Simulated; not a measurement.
System: Al, space group Fm-3m (No. 225) (one of a set of cubic test structures, which need not be the stable phase).

Method: equation of state of a cubic crystal from periodic Kohn-Sham density functional theory without spin, third-order Birch-Murnaghan fit to the free energies; pressure corrected for the finite basis (development build). Level: HSE06.

- structure type: fcc
- atoms in cell: 1
- space group number: 225
- lattice centring: face-centred primitive
- k mesh: 6×6×6
- occupation method: Fermi–Dirac
- occupation width: 0.1 eV
- wave cutoff: 700 eV
- datasets: hard PAW
- density tolerance: 1e-10 eV
- bands: 10
- density cutoff ratio: 4
- search for lower states: default
- exchange singularity: regularized

Predict the energy above the lowest point against volume. The volume takes the values 15.17, 15.66, 16.16, 16.65, 17.14 Å³/atom.

A third-order Birch–Murnaghan fit gives V0 = 16.40 Å³/atom, B0 = 80.8 GPa and B′ = 4.4. The energy above the lowest point is 26.1 meV/atom at volume 15.17 Å³/atom and 6.9 meV/atom at 17.14 Å³/atom; the lowest computed point is at volume 16.65 Å³/atom (0.0 meV/atom), and no other minimum shows among the points.

```json
{"volume (Å³/atom)": "15.17", "energy above the lowest point (meV/atom)": "26.1"}
{"volume (Å³/atom)": "15.66", "energy above the lowest point (meV/atom)": "8.2"}
{"volume (Å³/atom)": "16.16", "energy above the lowest point (meV/atom)": "0.0"}
{"volume (Å³/atom)": "16.65", "energy above the lowest point (meV/atom)": "0.0"}
{"volume (Å³/atom)": "17.14", "energy above the lowest point (meV/atom)": "6.9"}
```

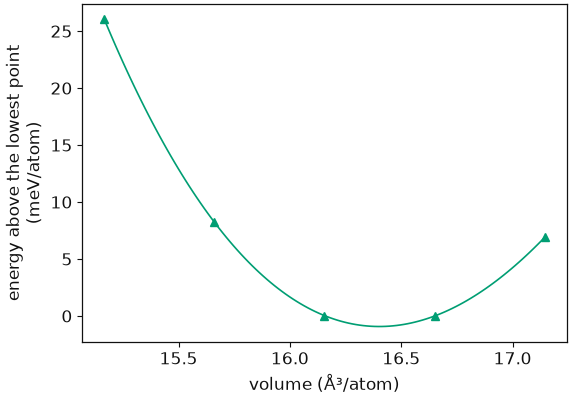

Caveats: coarse k-mesh, values are not converged in k; pseudopotentials made with PBE, not this functional.
